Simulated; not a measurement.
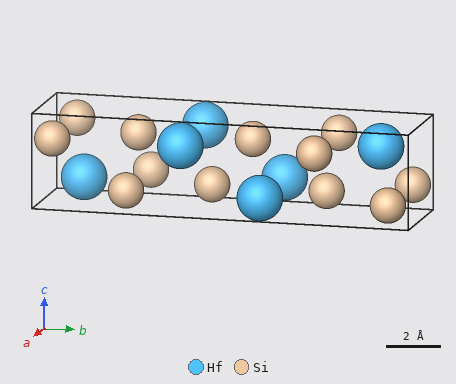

Crystal structure, spheres-only style, seen slightly off an axis. Lines trace the edges of the conventional unit cell.

HfSi$_{2}$, space group Cmcm (No. 63), a = 3.672 Å, b = 14.610 Å, c = 3.666 Å, α = 90.00°, β = 90.00°, γ = 90.00°. Origin of the cell: a structure type known for this compound. Earlier steps of the study, as a rule a relaxation of our own, may have changed the cell and positions, so they can lie some per cent off the listed ones. The program was used for an electronic-structure calculation on it.

This one geometry was computed with an electronic-structure code (DFT, plane waves, PAW) at five levels of theory: LDA, PBE, PBE with spin-orbit coupling, r2SCAN and PBEsol.

Q: Which level gives the highest pressure at this volume, and what does that say about its equilibrium volume?

A: Highest: PBE (0.0 GPa) and PBE with spin-orbit coupling (-0.2 GPa), which points to the largest equilibrium volume. Lowest, with the smallest volume: LDA (-7.0 GPa). Levels within 0.5 GPa of each other can't be told apart.

Q: How does the band gap change with the level of theory?

A: All levels give a metal.

Q: Collect the results in a table.

A:
| level | cutoff (eV) | k-mesh of the run's cell | gap (eV) | pressure (GPa) |
| --- | --- | --- | --- | --- |
| LDA | 420 | 8×8×8 | metal | -7.0 |
| PBE | 420 | 8×8×8 | metal | 0.0 |
| PBE with spin-orbit coupling | 420 | 8×8×8 | metal | -0.2 |
| r2SCAN | 500 | 8×8×8 | metal | -1.9 |
| PBEsol | 420 | 8×8×8 | metal | -4.0 |

Gaps are taken on the k-mesh or band path of each run.

Wall-clock times with 6 atoms in the input: LDA single point, 4.3 s; PBEsol single point, 4.3 s; r2SCAN single point, 9.5 s; PBE single point, 28 s; PBE single point with spin-orbit coupling, 31 s. They ran on 4 threads of Intel Xeon 6975P-C (Granite Rapids). Launch command: `dft run input.yaml --threads 4 --pin off --max-ram 7168MiB --backend cpu --events-out ev --progress --plain --runs-dir out`. This isn't a like-for-like benchmark. The hosts were shared, and the program was a development build.
